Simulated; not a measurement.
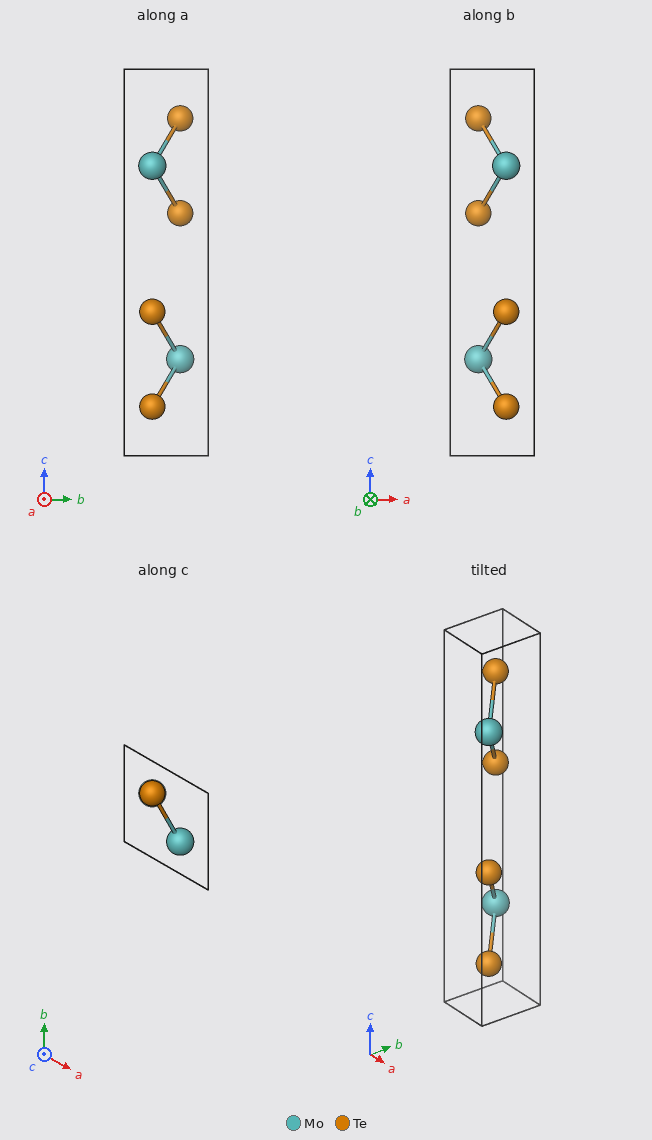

An orthographic ball-and-stick view of the structure, along the a axis, along the b axis, along the c axis and slightly off an axis. The lines enclose the conventional unit cell; boundary atoms appear with their images.

Lattice parameters: a = 3.6130 Å, b = 3.6130 Å, c = 14.4602 Å, α = 90.000°, β = 90.000°, γ = 120.000°.

### Write the structure as a CIF in P1 with every atom of the cell, with free fractional coordinates to two decimals.

```cif
data_structure
_symmetry_space_group_name_H-M 'P 1'
_symmetry_Int_Tables_number 1
_cell_length_a 3.6130
_cell_length_b 3.6130
_cell_length_c 14.4602
_cell_angle_alpha 90.000
_cell_angle_beta 90.000
_cell_angle_gamma 120.000
_cell_volume 163.47
loop_
_atom_site_label
_atom_site_type_symbol
_atom_site_fract_x
_atom_site_fract_y
_atom_site_fract_z
_atom_site_occupancy
Mo1 Mo 0.3333 0.6667 0.25 1
Mo2 Mo 0.6667 0.3333 0.75 1
Te1 Te 0.6667 0.3333 0.37 1
Te2 Te 0.6667 0.3333 0.13 1
Te3 Te 0.3333 0.6667 0.87 1
Te4 Te 0.3333 0.6667 0.63 1
```

The cell started as a structure type filled with these elements by a generator (whether the compound takes this form wasn't checked). The cell was then strained or its atoms displaced on purpose. A calculation with the program used it as input.

Timing: the HSE06 single point behind this (6 atoms in its input) took 68 s on one NVIDIA H100 GPU, with 2 threads of AMD EPYC 7R13 (Zen 3). The host was shared, so the time is rough. The program was a development build.
